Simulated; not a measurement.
# A defect in a wire: Ta wire along [110], 5 atoms a period, W in place of one Ta

Wanted: the relaxed defect and the transmission past it, beside the channels of the perfect wire.

Method: DFT PBE, plane waves, PAW; relaxation of a wire's period, in the first sound run; inputs show where later runs differ.

## (1) The starting structure

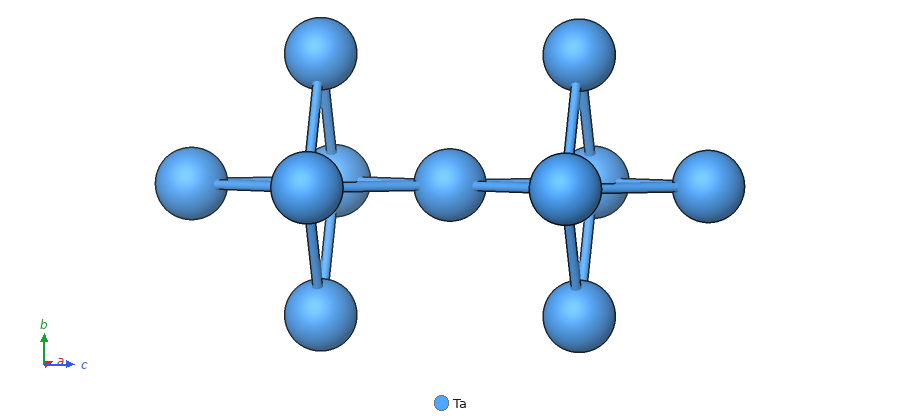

The starting structure, seen from the side, with the c axis across the page (tantalum blue). 1×1×2 cells are drawn. Some periodic images of atoms are drawn too.

The cell holds 5 atoms: 5 Ta. Its edges and angles: a = 10.120 Å, b = 11.495 Å, c = 4.695 Å, α = 90.0°, β = 90.0°, γ = 90.0°. Vacuum lies along a and b. The structure's axis is c.

## (2) The relaxed wire

Band widths follow the bond lengths, so the wire is relaxed first. The atoms and the third cell vector are free; the box across stays fixed as vacuum. A Fermi-Dirac smearing is set since the result may be a metal. The pressure printed is a third of the stress's trace over the whole box, vacuum included; only the stress along the axis is relaxed.

The input, input.yaml:

```yaml
crystal:
  lattice:
    - [10.12, 0.0, 0.0]
    - [0.0, 11.495, 0.0]
    - [0.0, 0.0, 4.6951890271]
  atoms:
    - { symbol: Ta, position: [0.5, 0.500008222, 0.0] }
    - { symbol: Ta, position: [0.335968379, 0.500008222, 0.5] }
    - { symbol: Ta, position: [0.5, 0.295780774, 0.5] }
    - { symbol: Ta, position: [0.5, 0.70423567, 0.5] }
    - { symbol: Ta, position: [0.664031621, 0.500008222, 0.5] }
kpoints:
  mp_grid: { grid: [1, 1, 18] }
scf:
  occupations: { method: fermi_dirac, width: 0.05 }
hamiltonian:
  xc: pbe
relax:
  cell: { fix: [a, b, alpha, beta, gamma] }
  max_steps: 60
```

The run is started by

```bash
$ dft run input.yaml --threads 4 --pin off --max-ram 16384MiB --backend cpu --events-out ev --progress --plain --runs-dir out
```

Numbers of over 12 decimals in the logs are rounded to 6 here.

Output:

```text
Engine: dft, aarch64-unknown-linux-gnu
Pseudopotentials: kind: paw
Pseudopotential: Ta, paw, valence charge 13, recommended cutoff 420 eV (normal), Ta.paw
Functional definition: PBE
  parameter kappa = 0.804
  parameter beta = 0.066725
  exchange = pbe_x(kappa = kappa, mu = beta*pi^2/3)
  correlation = pbe_c(beta = beta)
Crystal: 5 atoms, lattice volume = 546.189 Å³
Basis set: ecut = 420 eV, 10641 PW (Γ), exchange–correlation on 144×160×64 points (8 copies of the dense FFT grid, shifted against one another)
Bands: 39, of which v1, the nominal top of the filled ones, is band 33 counted from 1 (32 counted from 0)
Symmetry: 8 space group operations
Space group: Pmmm (ITA 47), of the structure as read, at distance tolerance 8.2e-5 Å
k-points: 10 of 18
Non-local potential: Ta, projectors of the file, l = 0: 3, l = 1: 2, l = 2: 2, l = 3: 1
PAW form: soft (Blöchl's): semilocal exchange-correlation on the pseudo side does not see the compensation charge
PAW one-centre angular grid: Ta, 590 points (default); XC on 64 Gauss nodes
Initial density: superposition of atomic densities (neutral atoms: chi_scale 0, normalization atom), corrected by the library's trained network
Initial wavefunctions: pseudopotential atomic-orbital guess
Functional: x = pbe(κ = 0.804, μ = 0.219515), c = pbe(β = 0.066725)
SCF iter   1: F=—  HF=-49645.033136 eV  |F-HF|=—  |Δ(HF+E_count)|=         —  Δρ=7.99e-3  dr2=5.93e-1  ethr=1.77e-3  ⟨swp⟩=8.4  Hψ=1676  notcnv=0
preconditioner: auto → LDOS  [metal: Δε(μ)=0.236 eV  Ē_g=2.245 eV  σ=0.050 eV  W_gap=0.50  n_scr=74 (ndim 8)  ℏωp=7.9 eV  f_vac=0.567  D(μ)=8.32/eV (n_scr^D=44)  β→1.0]
SCF iter   2: F=—  HF=-49645.043156 eV  |F-HF|=—  |Δ(HF+E_count)|=   1.00e-2  Δρ=6.84e-3  dr2=8.27e-1  ethr=9.12e-4  ⟨swp⟩=4.6  Hψ=814  notcnv=0
SCF iter   3: F=—  HF=-49644.969556 eV  |F-HF|=—  |Δ(HF+E_count)|=   7.36e-2  Δρ=1.76e-3  dr2=2.10e-2  ethr=9.12e-4  ⟨swp⟩=3.1  Hψ=612  notcnv=0
SCF iter   4: F=—  HF=-49644.970752 eV  |F-HF|=—  |Δ(HF+E_count)|=   1.20e-3  Δρ=1.10e-3  dr2=2.37e-2  ethr=3.23e-5  ⟨swp⟩=2.1  Hψ=574  notcnv=0
SCF iter   5: F=—  HF=-49644.969575 eV  |F-HF|=—  |Δ(HF+E_count)|=   1.18e-3  Δρ=4.48e-4  dr2=2.45e-3  ethr=3.23e-5  ⟨swp⟩=1.7  Hψ=481  notcnv=0
SCF iter   6: F=—  HF=-49644.969460 eV  |F-HF|=—  |Δ(HF+E_count)|=   1.15e-4  Δρ=2.26e-4  dr2=1.23e-3  ethr=3.77e-6  ⟨swp⟩=2.2  Hψ=517  notcnv=0
SCF iter   7: F=—  HF=-49644.969421 eV  |F-HF|=—  |Δ(HF+E_count)|=   3.92e-5  Δρ=8.05e-5  dr2=1.15e-4  ethr=1.89e-6  ⟨swp⟩=2.0  Hψ=447  notcnv=0
SCF iter   8: F=—  HF=-49644.969425 eV  |F-HF|=—  |Δ(HF+E_count)|=   4.44e-6  Δρ=1.74e-5  dr2=2.84e-6  ethr=1.77e-7  ⟨swp⟩=2.6  Hψ=477  notcnv=0
SCF iter   9: F=—  HF=-49644.969621 eV  |F-HF|=—  |Δ(HF+E_count)|=   1.95e-4  Δρ=6.49e-6  dr2=4.93e-7  ethr=4.37e-9  ⟨swp⟩=2.8  Hψ=562  notcnv=0
SCF iter  10: F=-49644.969621 eV  HF=-49644.969621 eV  |F-HF|=9.98e-9  |Δ(HF+E_count)|=   1.40e-7  Δρ=1.87e-6  dr2=3.53e-8  ethr=1.54e-10  ⟨swp⟩=6.2  Hψ=1551  notcnv=0
SCF 1 converged in 10 iterations: F = -49644.969621 eV  dr2 = 3.53e-8
  greatest PAW one-centre occupation: 0.999 electrons in one spin orbital (limit 2), on the Ta atom at site 4 (counted from 0), in its partial waves of l = 0
relax step   1: F+E_penalty+E_count = -49644.96962069 eV  Δ(F+E_penalty+E_count) = +0.000e0 eV  max|allowed force component| = 5.323e0 eV/Å  Δτ_max = 0.0000 Å  P = -5.391 GPa  Ω = 546.189 Å³  fix = [a, b, alpha, beta, gamma]  reactions: a -3.755, b -7.311 GPa  (10 SCF iters, dr2 threshold 1.00e-7 eV, accepted)
Crystal: 5 atoms, lattice volume = 540.433 Å³
Basis set: ecut = 420 eV, 10557 PW (Γ), exchange–correlation on 144×160×64 points (8 copies of the dense FFT grid, shifted against one another)
Initial density: handed on by an earlier stage of this run
Initial wavefunctions: those handed on with the density
iter 1 solved again at ethr=2.93e-3 eV; its pass at ethr=3.10e-3 eV (dr2=1.91e0 eV) is discarded
SCF iter   1: F=—  HF=-49647.906707 eV  |F-HF|=—  |Δ(HF+E_count)|=         —  Δρ=1.23e-2  dr2=1.95e0  ethr=2.93e-3  ⟨swp⟩=1.0  Hψ=2269  notcnv=0
preconditioner: auto → LDOS  [metal: Δε(μ)=0.032 eV  Ē_g=2.707 eV  σ=0.050 eV  W_gap=0.16  n_scr=74 (ndim 8)  ℏωp=8.0 eV  f_vac=0.607  D(μ)=6.58/eV (n_scr^D=26)  β→1.0]
SCF iter   2: F=—  HF=-49648.094930 eV  |F-HF|=—  |Δ(HF+E_count)|=   1.88e-1  Δρ=1.26e-2  dr2=3.69e0  ethr=2.93e-3  ⟨swp⟩=4.3  Hψ=804  notcnv=0
SCF iter   3: F=—  HF=-49647.623964 eV  |F-HF|=—  |Δ(HF+E_count)|=   4.71e-1  Δρ=1.85e-3  dr2=3.50e-2  ethr=2.93e-3  ⟨swp⟩=3.2  Hψ=741  notcnv=0
SCF iter   4: F=—  HF=-49647.625856 eV  |F-HF|=—  |Δ(HF+E_count)|=   1.89e-3  Δρ=5.51e-4  dr2=4.41e-3  ethr=5.38e-5  ⟨swp⟩=3.1  Hψ=721  notcnv=0
SCF iter   5: F=—  HF=-49647.625842 eV  |F-HF|=—  |Δ(HF+E_count)|=   1.44e-5  Δρ=2.29e-4  dr2=5.64e-4  ethr=6.78e-6  ⟨swp⟩=2.0  Hψ=518  notcnv=0
SCF iter   6: F=—  HF=-49647.626014 eV  |F-HF|=—  |Δ(HF+E_count)|=   1.73e-4  Δρ=1.58e-4  dr2=3.80e-4  ethr=8.67e-7  ⟨swp⟩=2.5  Hψ=676  notcnv=0
SCF iter   7: F=—  HF=-49647.626230 eV  |F-HF|=—  |Δ(HF+E_count)|=   2.16e-4  Δρ=5.02e-5  dr2=3.85e-5  ethr=5.84e-7  ⟨swp⟩=2.0  Hψ=494  notcnv=0
SCF iter   8: F=—  HF=-49647.626236 eV  |F-HF|=—  |Δ(HF+E_count)|=   5.32e-6  Δρ=1.32e-5  dr2=2.03e-6  ethr=5.93e-8  ⟨swp⟩=2.0  Hψ=513  notcnv=0
SCF iter   9: F=—  HF=-49647.626236 eV  |F-HF|=—  |Δ(HF+E_count)|=   7.26e-7  Δρ=6.18e-6  dr2=6.46e-7  ethr=7.69e-10  ⟨swp⟩=6.1  Hψ=1590  notcnv=0
SCF iter  10: F=-49647.626236 eV  HF=-49647.626236 eV  |F-HF|=3.73e-8  |Δ(HF+E_count)|=   1.48e-8  Δρ=2.36e-6  dr2=5.78e-8  ethr=7.69e-10  ⟨swp⟩=5.0  Hψ=1306  notcnv=0
SCF 2 converged in 10 iterations: F = -49647.626236 eV  dr2 = 5.78e-8
  greatest PAW one-centre occupation: 1.000 electrons in one spin orbital (limit 2), on the Ta atom at site 4 (counted from 0), in its partial waves of l = 0
relax step   2: F+E_penalty+E_count = -49647.62623644 eV  Δ(F+E_penalty+E_count) = -2.657e0 eV  max|allowed force component| = 3.254e0 eV/Å  Δτ_max = 0.1950 Å  P = -3.020 GPa  Ω = 540.433 Å³  energy of the carried Pulay correction = +2.620e-4 eV  fix = [a, b, alpha, beta, gamma]  reactions: a -1.327, b -4.131 GPa  (10 SCF iters, dr2 threshold 5.00e-7 eV, accepted)
Crystal: 5 atoms, lattice volume = 532.560 Å³
Basis set: ecut = 420 eV, 10441 PW (Γ), exchange–correlation on 144×160×64 points (8 copies of the dense FFT grid, shifted against one another)
iter 1 solved again at ethr=2.18e-3 eV; its pass at ethr=3.10e-3 eV (dr2=1.42e0 eV) is discarded
SCF iter   1: F=—  HF=-49648.587208 eV  |F-HF|=—  |Δ(HF+E_count)|=         —  Δρ=1.23e-2  dr2=1.46e0  ethr=2.18e-3  ⟨swp⟩=1.0  Hψ=2206  notcnv=0
[...]
SCF iter   8: F=—  HF=-49648.353630 eV  |F-HF|=—  |Δ(HF+E_count)|=   2.14e-6  Δρ=7.49e-6  dr2=5.19e-7  ethr=2.53e-8  ⟨swp⟩=2.0  Hψ=517  notcnv=0
SCF iter   9: F=-49648.353630 eV  HF=-49648.353630 eV  |F-HF|=4.88e-8  |Δ(HF+E_count)|=   2.44e-7  Δρ=3.07e-6  dr2=9.48e-8  ethr=7.69e-10  ⟨swp⟩=6.0  Hψ=1464  notcnv=0
SCF 3 converged in 9 iterations: F = -49648.353630 eV  dr2 = 9.48e-8
relax step   3: F+E_penalty+E_count = -49648.35363025 eV  Δ(F+E_penalty+E_count) = -7.274e-1 eV  max|allowed force component| = 8.456e-1 eV/Å  Δτ_max = 0.1948 Å  P = -0.376 GPa  Ω = 532.560 Å³  energy of the carried Pulay correction = +6.248e-4 eV  fix = [a, b, alpha, beta, gamma]  reactions: a +0.225, b +1.014 GPa  (9 SCF iters, dr2 threshold 5.00e-7 eV, accepted)
[...]
relax step   4: F+E_penalty+E_count = -49648.67422157 eV  Δ(F+E_penalty+E_count) = -3.206e-1 eV  max|allowed force component| = 3.991e-1 eV/Å  Δτ_max = 0.0457 Å  P = -0.215 GPa  Ω = 505.924 Å³  energy of the carried Pulay correction = +1.893e-3 eV  fix = [a, b, alpha, beta, gamma]  reactions: a +0.403, b -0.143 GPa  (8 SCF iters, dr2 threshold 5.00e-7 eV, accepted)
[...]
relax step   5: F+E_penalty+E_count = -49648.74510591 eV  Δ(F+E_penalty+E_count) = -7.088e-2 eV  max|allowed force component| = 3.576e-1 eV/Å  Δτ_max = 0.1069 Å  P = +0.277 GPa  Ω = 478.615 Å³  energy of the carried Pulay correction = +3.261e-3 eV  fix = [a, b, alpha, beta, gamma]  reactions: a -0.054, b +0.488 GPa  (8 SCF iters, dr2 threshold 5.00e-7 eV, accepted)
[...]
relax step   6: F+E_penalty+E_count = -49648.76367378 eV  Δ(F+E_penalty+E_count) = -1.857e-2 eV  max|allowed force component| = 9.111e-2 eV/Å  Δτ_max = 0.0288 Å  P = -0.058 GPa  Ω = 486.247 Å³  energy of the carried Pulay correction = +2.872e-3 eV  fix = [a, b, alpha, beta, gamma]  reactions: a -0.081, b -0.013 GPa  (7 SCF iters, dr2 threshold 5.00e-7 eV, accepted)
[...]
relax step   7: F+E_penalty+E_count = -49648.76416577 eV  Δ(F+E_penalty+E_count) = -4.920e-4 eV  max|allowed force component| = 2.547e-2 eV/Å  Δτ_max = 0.0074 Å  P = +0.028 GPa  Ω = 486.093 Å³  energy of the carried Pulay correction = +2.879e-3 eV  fix = [a, b, alpha, beta, gamma]  reactions: a +0.043, b +0.025 GPa  (6 SCF iters, dr2 threshold 5.00e-7 eV, accepted)
[...]
relax step   8: F+E_penalty+E_count = -49648.76421039 eV  Δ(F+E_penalty+E_count) = -4.462e-5 eV  max|allowed force component| = 2.547e-4 eV/Å  Δτ_max = 0.0018 Å  P = +0.012 GPa  Ω = 486.063 Å³  energy of the carried Pulay correction = +2.881e-3 eV  fix = [a, b, alpha, beta, gamma]  reactions: a +0.015, b +0.020 GPa  (6 SCF iters, dr2 threshold 4.05e-8 eV, accepted)
Basis set: ecut = 420 eV, 9451 PW (Γ), exchange–correlation on 144×160×60 points (8 copies of the dense FFT grid, shifted against one another)
Initial wavefunctions: pseudopotential atomic-orbital guess (no wavefunctions were taken with the density)
iter 1 solved again at ethr=3.34e-6 eV; its pass at ethr=3.10e-3 eV (dr2=2.17e-3 eV) is discarded
SCF iter   1: F=—  HF=-49648.762446 eV  |F-HF|=—  |Δ(HF+E_count)|=         —  Δρ=4.95e-5  dr2=1.36e-6  ethr=3.34e-6  ⟨swp⟩=3.8  Hψ=2647  notcnv=0
eigensolver tolerance schedule: the retry pair's looser diagonalisation over-reported the residual by 1593.22 of it (diagonalisation noise at an unbounded share of the residual, at the tolerance the schedule requests for it); recorded, not acted on — ethr = c·dr2/N_el stays at c = 1.0e-1
preconditioner: auto → LDOS  [metal: Δε(μ)=0.059 eV  Ē_g=2.824 eV  σ=0.050 eV  W_gap=0.28  n_scr=62 (ndim 8)  ℏωp=8.4 eV  f_vac=0.611  D(μ)=4.72/eV (n_scr^D=16)  β→1.0]
SCF iter   2: F=—  HF=-49648.762686 eV  |F-HF|=—  |Δ(HF+E_count)|=   2.41e-4  Δρ=8.10e-6  dr2=5.73e-7  ethr=2.09e-9  ⟨swp⟩=3.7  Hψ=1033  notcnv=0
SCF iter   3: F=—  HF=-49648.762686 eV  |F-HF|=—  |Δ(HF+E_count)|=   4.35e-8  Δρ=4.43e-6  dr2=4.41e-7  ethr=8.82e-10  ⟨swp⟩=2.0  Hψ=662  notcnv=0
SCF iter   4: F=—  HF=-49648.762686 eV  |F-HF|=—  |Δ(HF+E_count)|=   5.80e-8  Δρ=1.69e-6  dr2=5.11e-8  ethr=6.79e-10  ⟨swp⟩=2.0  Hψ=464  notcnv=0
SCF iter   5: F=—  HF=-49648.762686 eV  |F-HF|=—  |Δ(HF+E_count)|=   1.03e-8  Δρ=3.68e-7  dr2=2.33e-9  ethr=7.86e-11  ⟨swp⟩=2.0  Hψ=512  notcnv=0
SCF iter   6: F=—  HF=-49648.762686 eV  |F-HF|=—  |Δ(HF+E_count)|=  2.84e-10  Δρ=7.14e-8  dr2=5.73e-11  ethr=3.58e-12  ⟨swp⟩=2.3  Hψ=591  notcnv=0
SCF iter   7: F=-49648.762686 eV  HF=-49648.762686 eV  |F-HF|=1.46e-11  |Δ(HF+E_count)|=    0.00e0  Δρ=3.16e-8  dr2=1.44e-11  ethr=1.00e-12  ⟨swp⟩=5.4  Hψ=1490  notcnv=0
SCF 9 converged in 7 iterations: F = -49648.762686 eV  dr2 = 1.44e-11
relax step   9: F+E_penalty+E_count = -49648.76268626 eV  Δ(F+E_penalty+E_count) = +1.524e-3 eV  max|allowed force component| = 3.459e-4 eV/Å  Δτ_max = 0.0000 Å  P = +0.009 GPa  Ω = 486.063 Å³  fix = [a, b, alpha, beta, gamma]  reactions: a +0.015, b +0.019 GPa  stress off target by 5.73e-3 GPa on what of the cell is left free  SCF on the basis re-selected at this cell (its energy is not comparable with the rows above)  (7 SCF iters)
basis re-selected at this cell: Δ(F+E_penalty+E_count) = +1.524e-3 eV, ΔP = -0.003 GPa vs the last step (what re-selecting the basis moved, of the pressure what is left beyond the Pulay correction that the steps carried, after the strain that the cell walked since its last selection, with what the two solves' SCF thresholds leave and, on support functions, any second-order correction that the steps lacked; it is no measure of the basis error at this ecutwfc). The dense FFT grid was sized anew with the basis: this SCF ran on 72×80×30 points, the steps before it on 72×80×32, so part of this shift can come from that change (see relax.cell in the input reference). [rest of the remark cut]
SCF converged after 7 iterations
Free energy (F): -49648.762686 eV
Harris-Foulkes:  -49648.762686 eV  (|F-HF|=1.46e-11)
Internal energy: -49648.721489 eV  (E = F + TS)
E sigma→0 (E₀):  -49648.742087 eV
Entropy (-TS):   -0.041198 eV (-8.240 meV/atom)
Fermi energy:    0.896048 eV
--- Per-component energies (eV) ---
  E_band       = -1674.317613
  E_kinetic    = 1820.614763
  E_local      = -18513.494615  (includes V_loc(G=0)·N_el)
  E_nonlocal   = 84.907768
  E_hartree    = 8251.267604
  E_xc         = -1080.684271
  E_vxc        = -1004.542127  (∫ρ·V_xc dr)
  E_paw        = -41984.028095  (= ΣΔE_a)
  E_vpaw       = -564.339499  (= ΣTr[D̂ρ^β])
  E_aug_tail   = 0.000743  (compensation charges beyond the density's cutoff)
  E_ewald      = 1772.694614
  E_smearing   = -0.041198  (= −TS)
  E_closure    = 0.000000  (closes the sum)
  Σ components = -49648.762686   (vs F -49648.762686, Δ=0.00e0)
--- Forces (eV/Å), atoms counted from 1 ---
  atom   1  Ta    -0.00000000     0.00000000     0.00000000
  atom   2  Ta    -0.00017461     0.00000000     0.00000000
  atom   3  Ta     0.00000000    -0.00034591     0.00000000
  atom   4  Ta     0.00000000     0.00034591     0.00000000
  atom   5  Ta     0.00017461     0.00000000     0.00000000
  max |Σ_I F_I| component: 2.71e-20 eV/Å
--- Stress (GPa, compression-positive) ---
        0.014579       0.000000       0.000000
        0.000000       0.018959       0.000000
        0.000000       0.000000      -0.005730
  P = ⅓ Tr σ = 0.0093 GPa (0.093 kbar)
--- Relaxed structure (8 steps of the walk, 8 accepted, 1 SCFs on fresh bases) ---
  F+E_penalty+E_count = -49648.76268626 eV   max|allowed force component| = 3.459e-4 eV/Å   (the final SCF, on the basis selected at the relaxed cell)
  cell:  # Å, volume = 486.0629 Å³
    - [10.12, 0.0, 0.0]
    - [0.0, 11.495, 0.0]
    - [0.0, 0.0, 4.178333]
  atoms:
    - { symbol: Ta, position: [0.5, 0.500008222, 0.0] }
    - { symbol: Ta, position: [0.341462, 0.500008222, 0.5] }
    - { symbol: Ta, position: [0.5, 0.327172, 0.5] }
    - { symbol: Ta, position: [0.5, 0.672844, 0.5] }
    - { symbol: Ta, position: [0.658538, 0.500008222, 0.5] }
```

Wall time 31 s (4 threads of Arm Neoverse V1, shared host); peak memory 0.93 GiB.

The steps of the relaxation:

```csv
step,energy less that of the first step (eV),largest force component (eV/Å),pressure (GPa),volume (Å³)
1,0.0000,5.3230,-5.39,546.19
2,-2.6566,3.2543,-3.02,540.43
3,-3.3840,0.8456,-0.38,532.56
4,-3.7046,0.3991,-0.21,505.92
5,-3.7755,0.3576,0.28,478.61
6,-3.7941,0.0911,-0.06,486.25
7,-3.7945,0.0255,0.03,486.09
8,-3.7946,0.0003,0.01,486.06
9*,-3.7931,0.0003,0.01,486.06
```

Relaxation steps marked * repeat the geometry before them on a plane-wave basis chosen anew for their cell, so energy and pressure can jump there.

The run keeps the 8 symmetry operations that it works with, so distortions that break them were not tested.

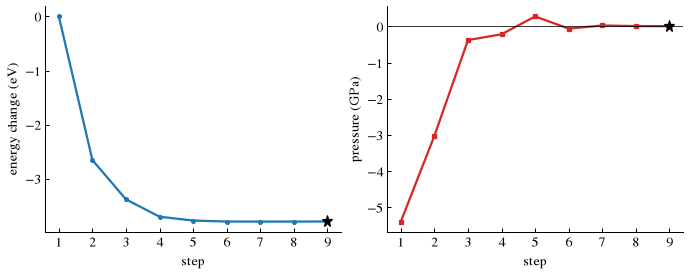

Energy and pressure along the relaxation. Stars mark steps on a basis chosen anew.

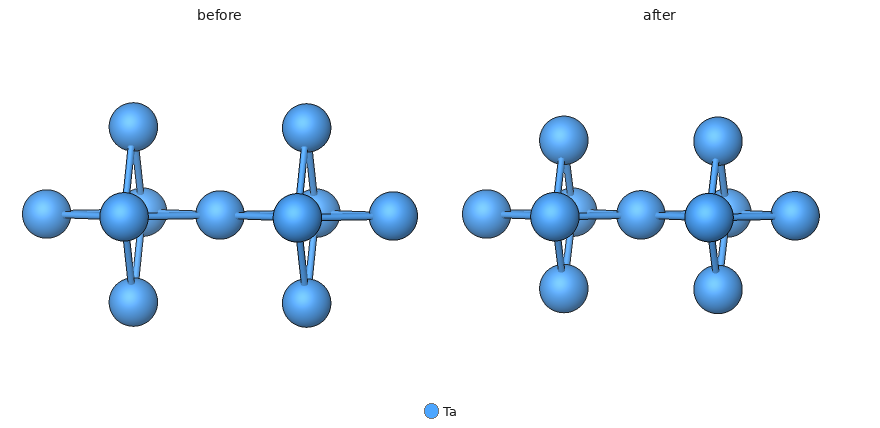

The structure before and after the relaxation, drawn at the same scale.

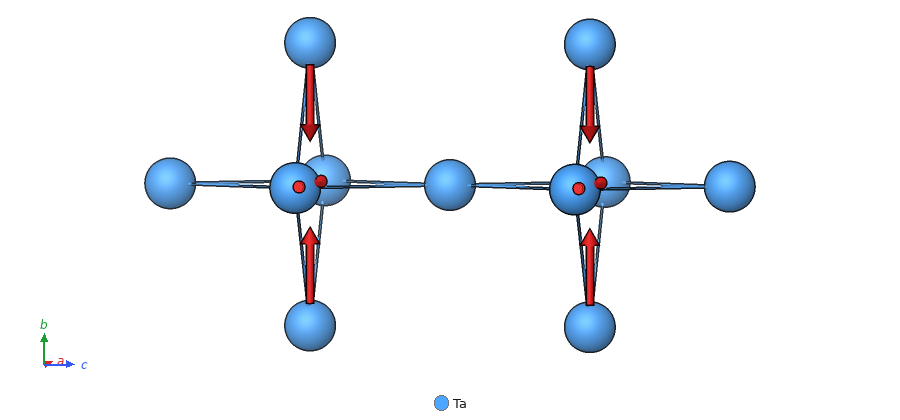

Displacements in the relaxation, exaggerated, measured against the changing cell; the longest in the cell stands for 0.36 Å. 1×1×2 cells are drawn. Some periodic images of atoms are drawn too.

```csv
cell as run,before,after,change
c (Å),4.695,4.178,-11.0 %
```

The atoms that moved most (Å, along periodic axes as changes of fractional coordinates times the final cell, across vacuum about the mean position):

```csv
atom,dx,dy,dz,length
Ta4,0.000,-0.361,0.000,0.361
Ta3,0.000,0.361,0.000,0.361
Ta5,-0.056,0.000,0.000,0.056
Ta2,0.056,0.000,0.000,0.056
```

Numbers from this step:

```
energy at zero smearing    : -49648.7421 eV
cell length along the wire : 4.178 Å
```

The cell's length comes to 4.178 Å with spin left out.

(Part 1 of 4 ends here.)

[Logs are printed without paths, hosts, clocks, repeated set-up lines and the standing remarks that a program may print on its own settings, such as how far it seeks lower states.]

[Hosts, paths, dates, database ids (printed as entryN), source tags and the programs' standing remarks are cut or masked in the printed files.]
